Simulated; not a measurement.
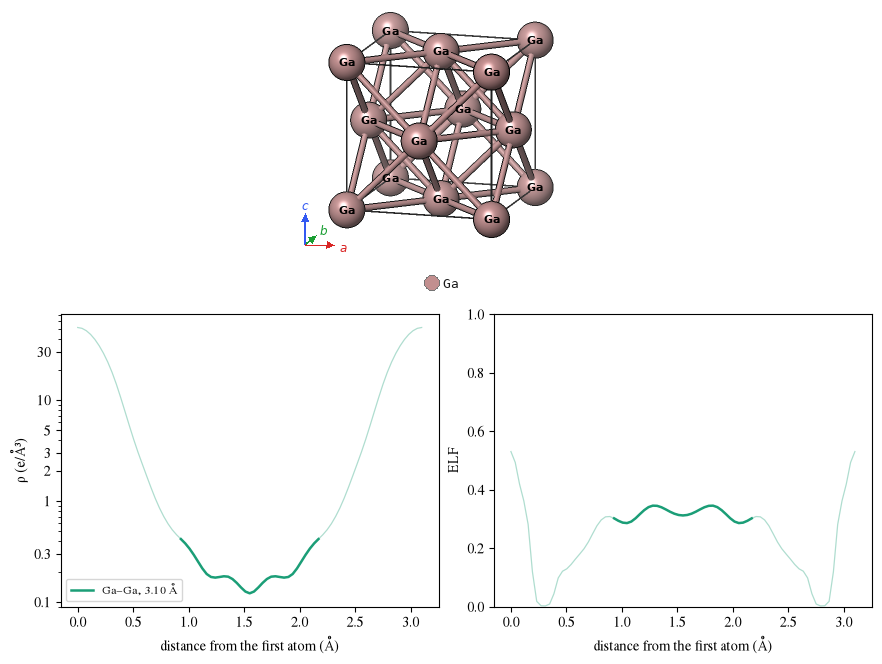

The picture shows: Ga. Valence pseudo-density and electron localisation function along straight lines between neighbouring atoms. Thin, pale parts lie inside the atomic spheres. The structure is drawn too.

Space group Fm-3m; set up as Ga, fcc; a generated structure, not necessarily the stable one; changed on purpose from its base cell (volume × 1.08); computed pressure about −3 GPa in this cell; computed without spin polarisation.

The calculation used an electronic-structure code, DFT, revPBE, plane waves (420 eV) with PAW, scalar-relativistic.

Core electrons are frozen (PAW), and the valence fields are smoothed inside the atomic spheres.

Q: What can be read from the curves?

A: Ga–Ga (3.10 Å): the density is about 0.12 e/Å³ at the midpoint; the ELF is about 0.30 at the midpoint: no localised pair shows between them.

Time and hardware: the revPBE equation of state behind this took 1.4 s on 2 threads (processor not recorded). The program was a development build.
